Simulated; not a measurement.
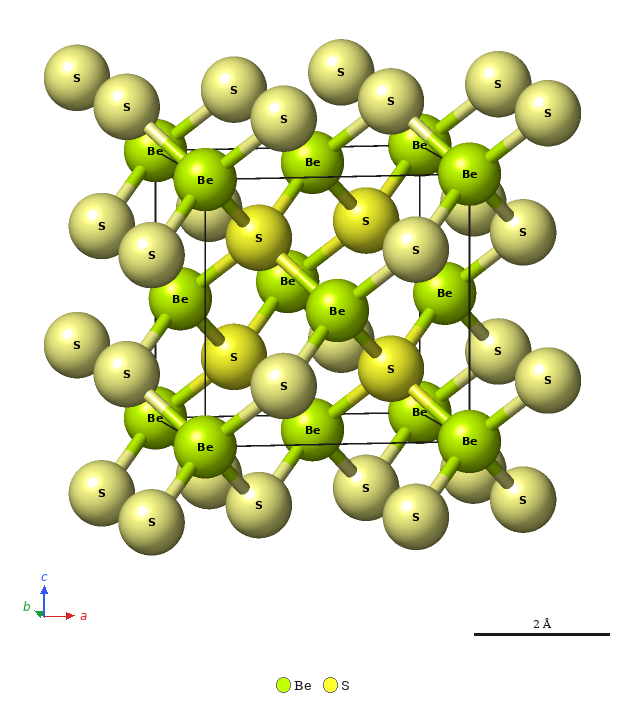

Fig. 1: The structure (ball-and-stick view of the cell 4 times as large as that of the calculation, set on its symmetry axes, seen slightly off an axis; neighbours outside the cell are drawn fainter).

# Run report: BeS, band-structure calculation

BeS (2 atoms in the cell), computed with DFT, PBE, PAW with the program's default frozen-core files, scalar-relativistic, no spin polarisation.

It belongs to a series of runs on one base structure; here: volume scaled by 0.55, PAW files.

Log
```
Engine: dft, aarch64-unknown-linux-gnu
Pseudopotentials: kind: paw
Pseudopotential: Be, paw, valence charge 2, recommended cutoff 420 eV (normal), Be.paw
Pseudopotential: S, paw, valence charge 6, recommended cutoff 420 eV (normal), S.paw
Functional definition: PBE
  parameter kappa = 0.804
  parameter beta = 0.06672455060314922
  exchange = pbe_x(kappa = kappa, mu = beta*pi^2/3)
  correlation = pbe_c(beta = beta)
Crystal: 2 atoms, lattice volume = 15.884 Å³
Basis set: ecut = 420 eV, 331 PW (Γ), exchange–correlation on 40×40×40 points (8 copies of the dense FFT grid, shifted against one another)
Bands: 8, of which v1, the nominal top of the filled ones, is band 4 counted from 1 (3 counted from 0)
Symmetry: 24 space group operations
Space group: F-43m (ITA 216), of the structure as read, at distance tolerance 2.5e-5 Å
k-points: 47 of 1000 (time reversal used)
Non-local potential: Be, projectors of the file, l = 0: 2, l = 1: 2, l = 2: 1
Non-local potential: S, projectors of the file, l = 0: 2, l = 1: 2, l = 2: 2
PAW form: soft (Blöchl's): semilocal exchange-correlation on the pseudo side does not see the compensation charge
PAW one-centre angular grid: Be, 110 points (default); XC on 64 Gauss nodes
PAW one-centre angular grid: S, 110 points (default); XC on 64 Gauss nodes
Initial density: superposition of atomic densities (neutral atoms: chi_scale 0, normalization atom), corrected by the library's trained network
Initial wavefunctions: pseudopotential atomic-orbital guess
Functional: x = pbe(κ = 0.804, μ = 0.2195149727645171), c = pbe(β = 0.06672455060314922)
SCF iter   1: F=—  HF=-992.661484 eV  |F-HF|=—  |Δ(HF+E_count)|=         —  Δρ=7.05e-3  dr2=8.08e-3  ethr=1.77e-3  ⟨swp⟩=5.6  Hψ=3219  notcnv=0
preconditioner: auto → none  [insulator: Δε(μ)=1.028 eV  Ē_g=16.477 eV  σ=0.030 eV  W_gap=1.00  n_scr=0 (ndim 8)  ℏωp=26.4 eV  f_vac=0.000  D(μ)=0.00/eV (n_scr^D=0)  ε∞_Penn≈3.6]
SCF iter   2: F=—  HF=-992.654758 eV  |F-HF|=—  |Δ(HF+E_count)|=   6.73e-3  Δρ=2.68e-3  dr2=1.14e-3  ethr=1.01e-4  ⟨swp⟩=2.0  Hψ=920  notcnv=0
SCF iter   3: F=—  HF=-992.654681 eV  |F-HF|=—  |Δ(HF+E_count)|=   7.71e-5  Δρ=3.94e-4  dr2=1.24e-5  ethr=1.43e-5  ⟨swp⟩=2.4  Hψ=604  notcnv=0
SCF iter   4: F=—  HF=-992.654657 eV  |F-HF|=—  |Δ(HF+E_count)|=   2.46e-5  Δρ=1.30e-4  dr2=8.35e-7  ethr=1.55e-7  ⟨swp⟩=2.4  Hψ=569  notcnv=0
iter 5 did not close the SCF: its close was put off for the readings that it lacked (scf_convergence_deferred on its scf_iter line)
SCF iter   5: F=-992.654660 eV  HF=-992.654660 eV  |F-HF|=2.86e-7  |Δ(HF+E_count)|=   3.24e-6  Δρ=3.29e-5  dr2=7.02e-8  ethr=1.04e-8  ⟨swp⟩=2.0  Hψ=522  notcnv=0
SCF iter   6: F=-992.654660 eV  HF=-992.654660 eV  |F-HF|=3.98e-9  |Δ(HF+E_count)|=   2.90e-7  Δρ=6.99e-6  dr2=5.32e-9  ethr=8.77e-10  ⟨swp⟩=5.2  Hψ=1871  notcnv=0
SCF 1 converged in 6 iterations: F = -992.654660 eV  dr2 = 5.32e-9
  greatest PAW one-centre occupation: 0.896 electrons in one spin orbital (limit 2), on the S atom at site 1 (counted from 0), in its partial waves of l = 0
NSCF: frozen V_eff on 43 k-points
SCF converged after 6 iterations
Free energy (F): -992.654660 eV
Harris-Foulkes:  -992.654660 eV  (|F-HF|=3.98e-9)
Internal energy: -992.654660 eV  (E = F + TS)
E sigma→0 (E₀):  -992.654660 eV
Fermi energy:    14.978010 eV
--- Per-component energies (eV) ---
  E_band       = 51.446793
  E_kinetic    = 154.283684
  E_local      = -49.675203  (includes V_loc(G=0)·N_el)
  E_nonlocal   = 37.101588
  E_hartree    = 18.650501
  E_xc         = -125.791001
  E_vxc        = -119.824319  (∫ρ·V_xc dr)
  E_paw        = -661.596798  (= ΣΔE_a)
  E_vpaw       = -7.740309  (= ΣTr[D̂ρ^β])
  E_aug_tail   = 0.000000  (compensation charges beyond the density's cutoff)
  E_ewald      = -365.627431
  E_smearing   = -0.000000  (= −TS)
  E_closure    = 0.000000  (closes the sum)
  Σ components = -992.654660   (vs F -992.654660, Δ=0.00e0)
--- Forces (eV/Å), atoms counted from 1 ---
  atom   1  Be     0.00000000    -0.00000000    -0.00000000
  atom   2  S      0.00000000    -0.00000000    -0.00000000
  max |Σ_I F_I| component: 6.48e-16 eV/Å
--- Stress (GPa, compression-positive) ---
      169.003045      -0.000000      -0.000000
       -0.000000     169.003045       0.000000
       -0.000000       0.000000     169.003045
  P = ⅓ Tr σ = 169.0030 GPa (1690.030 kbar)
--- PAW observables at the nuclei: V_zz in 10²¹ V/m², potentials from the cell's mean, atoms counted from 1 ---
  atom   1  Be V_zz =    +0.000000   η = 0.0000   by run symmetry: forbidden
            electrostatic potential = -252.813242 V   contact ρ = 240.017733 e/Å³
  atom   2  S  V_zz =    -0.000000   η = 0.0000   by run symmetry: forbidden
            electrostatic potential = -1642.006048 V   contact ρ = 19760.087802 e/Å³
--- Band table (eV; the first three rows and the last of 47) ---
  k-point 0: bands = ["-4.7317", "14.4852", "14.4852", "14.4852", "19.0275", "19.0275", "19.0275", "26.4451"]
  k-point 1: bands = ["-4.5208", "12.8801", "14.1110", "14.1110", "19.5757", "19.5757", "19.9025", "27.0488"]
  k-point 2: bands = ["-3.8982", "10.0038", "13.4075", "13.4075", "20.4502", "20.4502", "20.9165", "26.3896"]
  k-point 46: bands = ["0.6048", "6.1226", "7.1838", "7.6006", "20.2161", "21.0987", "25.8017", "26.5356"]
--- Löwdin populations: 2 sites ---
  site symbol       q [e]
     0     Be      0.5136
     1      S      7.0485
  spilling = 0.054742 (of n_electrons = 8.000000)
```

File bands.tsv
```
# k_distance	band_0	band_1	band_2	band_3	band_4	band_5	band_6	band_7
# fermi_ev = 14.978010
# lock_threshold_ev = 1e-6
# [0, 0, 0] at k_distance = 0.000000
# [-0.5, -0.5, 0] at k_distance = 1.574598
# [-0.375, -0.375, 0.25] at k_distance = 2.131302
# [-0.375, 0, 0.375] at k_distance = 3.095542
# [0, 0, 0] at k_distance = 4.765656
# [0, 0, 0.5] at k_distance = 6.129297
# [-0.5, -0.25, 0.25] at k_distance = 7.242706
# [-0.5, -0.5, 0] at k_distance = 8.030005
# levels_relative_to = fermi_ev
# free_energy_ev = -992.654660
# largest_residual_norms_ev = 9.377e-4 1.010e-3 1.059e-3 1.198e-3 9.580e-4 1.157e-3 1.530e-3 1.710e-3
0.000000	-19.709738	-0.492797	-0.492797	-0.492797	4.049477	4.049477	4.049477	11.467115
0.262433	-19.514252	-1.339310	-1.339310	-1.057047	3.823198	5.153752	5.153752	10.786320
0.524866	-18.934042	-2.810754	-2.810754	-2.507510	3.339493	7.376321	7.376321	7.640105
0.787299	-17.992692	-4.451446	-4.143297	-4.143297	2.716200	4.980685	9.904512	9.904512
1.049732	-16.754766	-6.601341	-5.149298	-5.149298	1.756364	3.552515	12.499516	12.499516
1.312165	-15.422976	-8.581510	-5.768363	-5.768363	0.831465	3.080402	14.965621	14.965621
1.574598	-14.701664	-9.538545	-5.976872	-5.976872	0.492785	2.964684	16.353227	16.353227
1.667382	-14.690626	-9.521406	-6.136436	-5.953071	0.642777	3.061069	16.198571	16.296765
1.760166	-14.659708	-9.471145	-6.556346	-5.881861	1.008727	3.377854	15.754192	16.128114
1.852950	-14.615883	-9.392260	-7.114959	-5.763820	1.422656	3.970090	15.084353	15.855159
1.945734	-14.572027	-9.298105	-7.693937	-5.599964	1.783395	4.840880	14.279967	15.485628
2.038518	-14.548373	-9.231936	-8.171586	-5.391776	2.092957	5.919227	13.419083	14.849738
2.131302	-14.572768	-9.297137	-8.382743	-5.141327	2.384888	7.116907	12.547457	14.079730
2.292009	-14.612022	-9.406411	-8.201440	-5.317005	2.993217	7.683115	11.544085	13.060509
2.452716	-14.651123	-9.521278	-7.737035	-5.890998	4.256237	7.750146	10.384531	12.070340
2.613422	-14.666988	-9.566099	-7.376634	-6.309935	5.249306	7.137984	10.202558	11.584963
2.774129	-14.651123	-9.521278	-7.737035	-5.890998	4.256237	7.750146	10.384531	12.070340
2.934836	-14.612022	-9.406411	-8.201440	-5.317005	2.993217	7.683115	11.544085	13.060509
3.095542	-14.572768	-9.297137	-8.382743	-5.141327	2.384888	7.116907	12.547457	14.079730
3.373895	-15.188149	-9.522247	-7.763174	-4.168275	3.348649	10.070006	10.263164	11.911891
3.652247	-16.474816	-8.504141	-6.572248	-2.975475	4.543461	7.955875	9.651716	10.277257
3.930599	-17.799480	-6.635633	-5.047691	-1.807741	5.729189	6.272305	8.072777	9.547981
4.208951	-18.840634	-4.299421	-3.272513	-0.974475	5.046257	5.838364	6.723750	10.025227
4.487303	-19.490020	-1.872636	-1.469644	-0.587101	4.300147	4.780489	5.146185	11.587582
4.765656	-19.709738	-0.492797	-0.492797	-0.492797	4.049477	4.049477	4.049477	11.467115
4.992929	-19.563115	-1.677702	-0.764392	-0.764392	4.447731	4.447731	4.721657	11.983139
5.220203	-19.127861	-3.985087	-1.334050	-1.334050	5.230715	5.230715	5.652011	11.485545
5.447476	-18.421821	-6.442394	-1.898029	-1.898029	5.629742	5.629742	6.274358	11.703839
5.674750	-17.495646	-8.716474	-2.329714	-2.329714	5.428284	5.428284	6.625032	12.917899
5.902024	-16.510913	-10.539404	-2.592327	-2.592327	5.094776	5.094776	6.780753	12.839703
6.129297	-15.992485	-11.341461	-2.679715	-2.679715	4.955340	4.955340	6.820246	12.837353
6.314865	-15.910326	-11.250672	-3.185920	-2.918747	4.689795	5.355544	7.409702	13.090277
6.500433	-15.672027	-10.979484	-4.352693	-3.600109	4.417569	6.081615	8.843753	13.144118
6.686002	-15.305957	-10.532464	-5.686164	-4.599417	4.495982	6.672136	10.592598	12.466550
6.871570	-14.873789	-9.921955	-6.891542	-5.739300	4.928810	7.063100	10.614750	12.005147
7.057138	-14.493178	-9.194951	-7.741009	-6.853484	5.615249	7.079343	9.895943	11.212640
7.242706	-14.333888	-8.708355	-7.948230	-7.588622	6.222888	6.705187	9.709655	10.849632
7.373922	-14.361554	-8.816016	-7.840573	-7.436122	5.490263	6.279981	10.532159	11.361191
7.505139	-14.434571	-9.030747	-7.535740	-7.094431	4.142491	5.389636	12.144483	12.503022
7.636355	-14.528856	-9.240061	-7.086001	-6.699730	2.789081	4.457098	13.825175	13.911007
7.767572	-14.617650	-9.402816	-6.579154	-6.335091	1.623233	3.673141	15.070977	15.518821
7.898788	-14.679587	-9.504226	-6.151236	-6.073123	0.799088	3.149534	16.000107	16.266608
8.030005	-14.701664	-9.538545	-5.976872	-5.976872	0.492785	2.964684	16.353227	16.353227
```

File rho_z.tsv
```
# z_ang	rho[e/angstrom^3]
# format = dft-planar-average/11
# lattice	0.000000000	1.995171543	1.995171543
# lattice	1.995171543	0.000000000	1.995171543
# lattice	1.995171543	1.995171543	0.000000000
# sites	2
# site	4	0.000000000	0.000000000	0.000000000
# site	16	0.997585772	0.997585772	0.997585772
0.000000	5.749490e-1
0.141080	6.528765e-1
0.282160	7.039897e-1
0.423240	7.192486e-1
0.564320	7.025685e-1
0.705400	6.680663e-1
0.846480	6.308528e-1
0.987560	5.978329e-1
1.128639	5.655597e-1
1.269719	5.263133e-1
1.410799	4.764847e-1
1.551879	4.201942e-1
1.692959	3.665232e-1
1.834039	3.243433e-1
1.975119	2.991904e-1
2.116199	2.935056e-1
2.257279	3.087395e-1
2.398359	3.465901e-1
2.539439	4.075317e-1
2.680519	4.874181e-1
```

File v_z.tsv
```
# z_ang	v_es[eV]	v_tot[eV]
# format = dft-planar-average/11
# xc	pbe
# density_cutoff_ev	1680
# datasets	Be=:simpson_from_first_knot:soft	S=:simpson_from_first_knot:soft
# lattice	0.000000000	1.995171543	1.995171543
# lattice	1.995171543	0.000000000	1.995171543
# lattice	1.995171543	1.995171543	0.000000000
# sites	2
# site	4	0.000000000	0.000000000	0.000000000
# site	16	0.997585772	0.997585772	0.997585772
0.000000	-5.010728e-1	-1.399736e1
0.141080	-2.263281e0	-1.633258e1
0.282160	-2.918731e0	-1.747655e1
0.423240	-2.608446e0	-1.749433e1
0.564320	-1.687086e0	-1.669247e1
0.705400	-4.972217e-1	-1.539353e1
0.846480	6.873042e-1	-1.382667e1
0.987560	1.829145e0	-1.205308e1
1.128639	3.252249e0	-9.870278e0
1.269719	5.199220e0	-7.197044e0
1.410799	7.561912e0	-4.214360e0
1.551879	9.897243e0	-1.318916e0
1.692959	1.162542e1	8.993171e-1
1.834039	1.244207e1	2.055894e0
1.975119	1.231952e1	2.082121e0
2.116199	1.129669e1	9.813433e-1
2.257279	9.573502e0	-1.059161e0
2.398359	7.405320e0	-3.774397e0
2.539439	4.857939e0	-7.092172e0
2.680519	2.067408e0	-1.072374e1
```

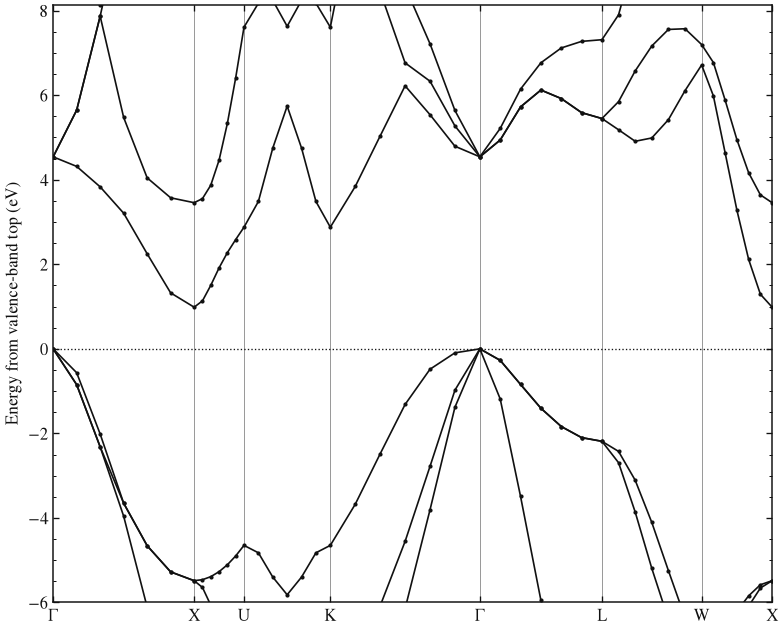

Fig. 2: Band structure along Γ–X–U–K–Γ–L–W–X, with energies from the valence-band top. There is a gap of 0.99 eV on this path, indirect, from Γ to X.

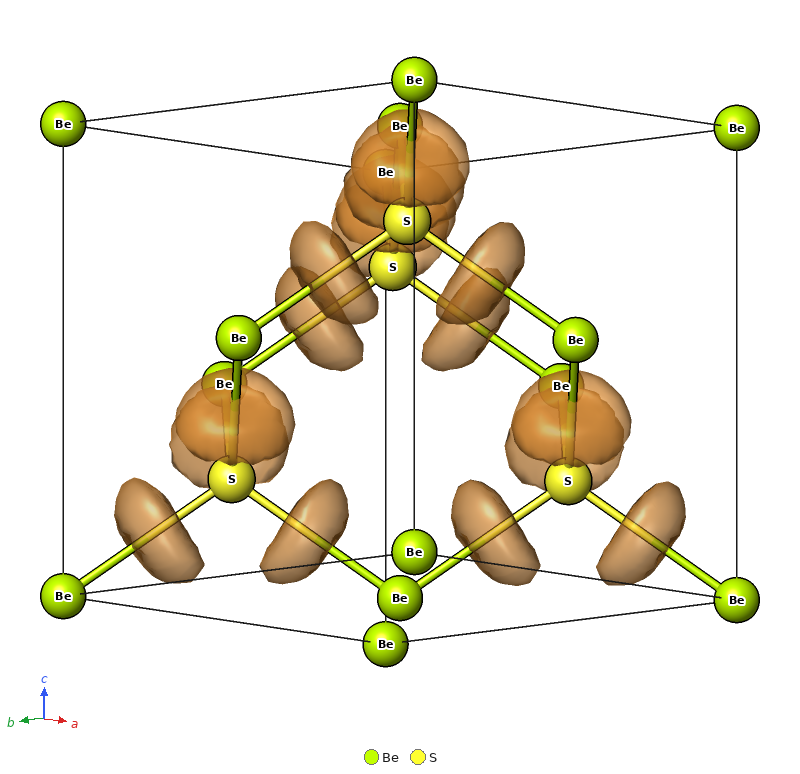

Fig. 3: Isosurface of the electron localisation function at 0.85 (orange), seen at an oblique angle. Only the valence region is drawn (cores and ρ < 0.01 e/Å³ removed). Sticks mark near contacts. The outline is the cell set on symmetry axes. Along the contacts the grid gives the following. In a PAW calculation such maps are meaningful between the atoms, not at the nuclei.

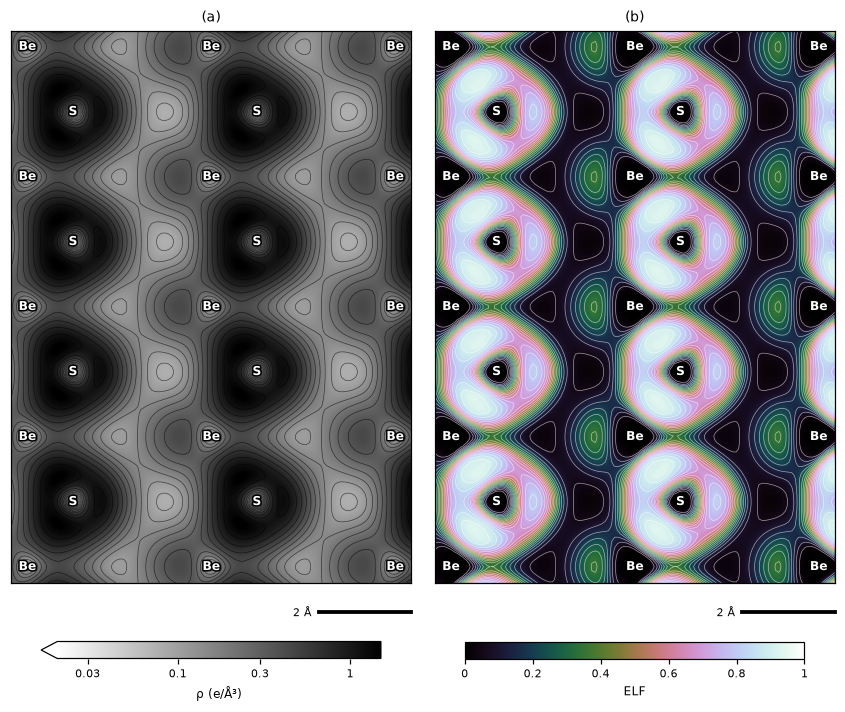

Fig. 4: (a) valence charge density (pseudo); (b) ELF on the (011) plane of the conventional cell. Atoms in the plane: Be and S. Be–S (1.73 Å): the density is about 1.2 e/Å³ at the midpoint; the ELF peaks at about 0.95 between the atoms, which marks a polar covalent bond. Away from the nuclei the density in this plane falls to 0.08 e/Å³ at its lowest.

The run was set up as follows.

Input file
```yaml
crystal:
  lattice:
    - [0.0, 1.9951715431, 1.9951715431]
    - [1.9951715431, 0.0, 1.9951715431]
    - [1.9951715431, 1.9951715431, 0.0]
  atoms:
    - { symbol: Be, position: [0.0, 0.0, 0.0] }
    - { symbol: S, position: [0.25, 0.25, 0.25] }
kpoints:
  mp_grid: { grid: [10, 10, 10] }
  band_path:
    path:
      - [0.0, 0.0, 0.0]
      - [-0.5, -0.5, 0.0]
      - [-0.375, -0.375, 0.25]
      - [-0.375, 0.0, 0.375]
      - [0.0, 0.0, 0.0]
      - [0.0, 0.0, 0.5]
      - [-0.5, -0.25, 0.25]
      - [-0.5, -0.5, 0.0]
    npoints: 6
scf:
  occupations: { method: fermi_dirac, width: 0.03 }
hamiltonian:
  xc: pbe
  pseudopotentials: { kind: paw }
output:
  forces: true
  stress: true
  eigenvalues: true
  efg: { contact_densities: true }
  populations: true
  write_density: true
  write_potential: true
  elf: true
  volumetric_format: npy
```

Run as:
```bash
dft run input.yaml --threads 1 --pin off --max-ram 2048MiB --backend cpu --events-out ev --progress --plain --runs-dir out
```

Results in brief

- outcome: converged
- space group (tolerance 0.01 Å): F-43m (216)
- electrons treated: 8
- free energy: −992.6547 eV
- Fermi energy: 14.978 eV
- pressure: 169.00 GPa
- field gradient V_zz (10²¹ V/m²): zero at all sites
- electronic character: gap of 0.99 eV
- largest force (length of the vector): under 0.001 eV/Å
- hardware: 1 thread of Arm Neoverse V2, 24 GiB of memory available, shared host
- wall time: 1.8 s
- peak memory: 0.29 GiB

Remarks

The cell is under a pressure of 169 GPa at this level, so it is not at its volume of zero pressure.
